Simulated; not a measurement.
System: K2SnH6O6.

```cif
data_structure
_symmetry_space_group_name_H-M 'P 1'
_symmetry_Int_Tables_number 1
_cell_length_a 6.5410
_cell_length_b 6.5410
_cell_length_c 12.8130
_cell_angle_alpha 90.000
_cell_angle_beta 90.000
_cell_angle_gamma 120.000
_cell_volume 474.76
loop_
_atom_site_label
_atom_site_type_symbol
_atom_site_fract_x
_atom_site_fract_y
_atom_site_fract_z
_atom_site_occupancy
K1 K 0.00000 0.00000 0.28960 1
K2 K 0.66667 0.33333 0.62293 1
K3 K 0.33333 0.66667 0.95626 1
K4 K 0.66667 0.33333 0.04374 1
K5 K 0.33333 0.66667 0.37707 1
K6 K 0.00000 0.00000 0.71040 1
Sn1 Sn 0.00000 0.00000 0.00000 1
Sn2 Sn 0.66667 0.33333 0.33333 1
Sn3 Sn 0.33333 0.66667 0.66667 1
H1 H 0.10348 0.32898 0.13776 1
H2 H 0.77015 0.66231 0.47110 1
H3 H 0.43681 0.99564 0.80443 1
H4 H 0.67102 0.77450 0.13776 1
H5 H 0.33769 0.10784 0.47110 1
H6 H 0.00436 0.44117 0.80443 1
H7 H 0.22550 0.89652 0.13776 1
H8 H 0.89216 0.22985 0.47110 1
H9 H 0.55883 0.56319 0.80443 1
H10 H 0.56319 0.00436 0.19557 1
H11 H 0.22985 0.33769 0.52890 1
H12 H 0.89652 0.67102 0.86224 1
H13 H 0.99564 0.55883 0.19557 1
H14 H 0.66231 0.89216 0.52890 1
H15 H 0.32898 0.22550 0.86224 1
H16 H 0.44117 0.43681 0.19557 1
H17 H 0.10784 0.77015 0.52890 1
H18 H 0.77450 0.10348 0.86224 1
O1 O 0.20736 0.29682 0.09312 1
O2 O 0.87403 0.63016 0.42645 1
O3 O 0.54069 0.96349 0.75978 1
O4 O 0.70318 0.91054 0.09312 1
O5 O 0.36984 0.24387 0.42645 1
O6 O 0.03651 0.57720 0.75978 1
O7 O 0.08946 0.79264 0.09312 1
O8 O 0.75613 0.12597 0.42645 1
O9 O 0.42280 0.45931 0.75978 1
O10 O 0.45931 0.03651 0.24022 1
O11 O 0.12597 0.36984 0.57355 1
O12 O 0.79264 0.70318 0.90688 1
O13 O 0.96349 0.42280 0.24022 1
O14 O 0.63016 0.75613 0.57355 1
O15 O 0.29682 0.08946 0.90688 1
O16 O 0.57720 0.54069 0.24022 1
O17 O 0.24387 0.87403 0.57355 1
O18 O 0.91054 0.20736 0.90688 1
```

Space group R-3; not relaxed (largest force 0.4 eV/Å); computed pressure about −3 GPa in this cell.

The calculation used DFT, r2SCAN, plane-wave PAW, default files, scalar-relativistic, frozen cores.

### What can the converged valence pseudo-density and electron localisation function tell about the bonding?

O–H (0.99 Å): ρ is about 3.6 e/Å³ halfway; the ELF climbs to about 0.95 towards the hydrogen, as it does in any bond to H (an ordinary covalent bond to hydrogen).
Sn–O (2.10 Å): ρ is about 0.62 e/Å³ halfway; the ELF peaks at about 0.85 in the valence shell of O, 0.6 Å from its nucleus, and is about 0.25 at the midpoint: no localised pair shows between them.
K–O (2.76 Å): ρ at the midpoint is about 0.11 e/Å³; the ELF is about 0 at the midpoint (a largely ionic contact).

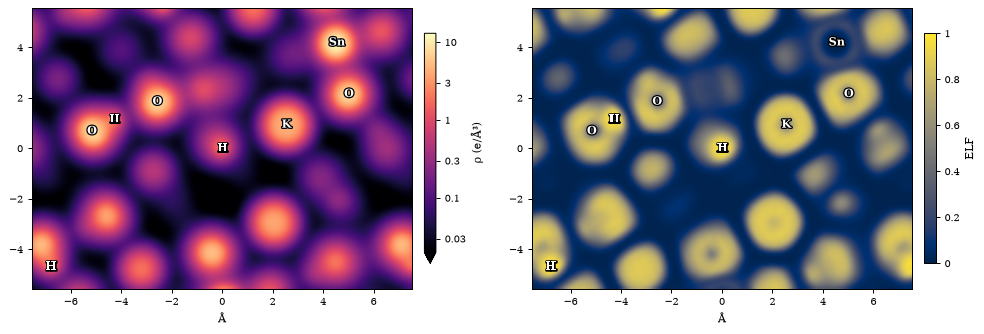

Computed valence pseudo-density and electron localisation function on the (111) plane of the conventional cell, in this order. Atoms just off the plane (K, 0.4 Å away, Sn, 0.8 Å away, H, 0.5 Å away and O, 0.3 Å away) can leave unmarked features too.

The density is the valence pseudo-density of a PAW calculation; it isn't the true density close to the nuclei.

The run behind this (15 atoms in its input) needed 16 s of wall time on one thread of Intel Xeon 6975P-C (Granite Rapids), with a peak memory of 0.91 GiB. Launch command: `dft run input.yaml --threads 1 --pin off --max-ram 3072MiB --backend cpu --events-out ev --progress --plain --runs-dir out`. The host was shared, and the program was a development build.
